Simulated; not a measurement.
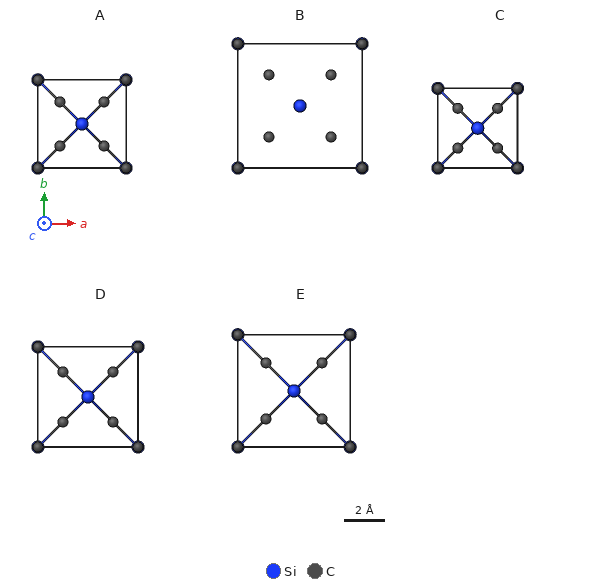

5 geometries from one relaxation of a crystal of SiC5 (a generated structure, set up in I4/mmm) (coarse preliminary run), in shuffled order. A ball-and-stick model of the conventional cell (2 times the calculation's cell), seen along the c axis. Lengths and directions refer to the drawn axes.

All numbers below come from DFT PBE, scalar-relativistic, plane waves, PAW. Set-up: plane-wave cutoff 420 eV; k-point mesh 4 × 4 × 4; occupations gaussian; smearing width 0.1 eV; collinear spin; cell and atoms relaxed; force threshold 0.04 eV/Å; at most 70 steps.

Put them in the order of the run, from the start to the converged end.

Answer. B, E, D, A, C. They are steps 0, 2, 4, 6, 13, at +2696 meV per atom, +1849 meV per atom, +901 meV per atom, +168 meV per atom relative to the last. No atom moves by more than 0.005 Å relative to the cell. The volume changes by −68.8 %, with a = b 6.345 → 4.067 Å (−35.9 %), c 7.258 → 5.513 Å (−24.0 %). Some distances before and after: C–C 3.172 → 2.034 Å, C–C 2.885 → 1.992 Å, C–Si 2.885 → 1.992 Å. New near contacts form: C–Si (2.89 → 1.99 Å). The space group stays I4/mmm (No. 139). The energy falls by 2696 meV per atom in 11 accepted moves (13 points after the start). All forces vanish by symmetry, so only the cell relaxes. The pressure goes from −17.08 to 0.00 GPa. The SCF was repeated twice at an unchanged geometry on a basis and grid sized afresh for the cell, which shifted the energy by 2.0 meV per atom at most. The program noted that the starting moments weren't kept.

Timing: the PBE cell relaxation behind this (6 atoms in its input) took 1.7 min of wall time on one thread of Intel Xeon at 2.7 GHz, with a peak memory of 0.45 GiB. Command: `dft run input.yaml --threads 1 --pin off --max-ram 2560MiB --backend cpu --events-out ev --progress --plain --runs-dir out`. The host was shared with other jobs. The program was a development build.
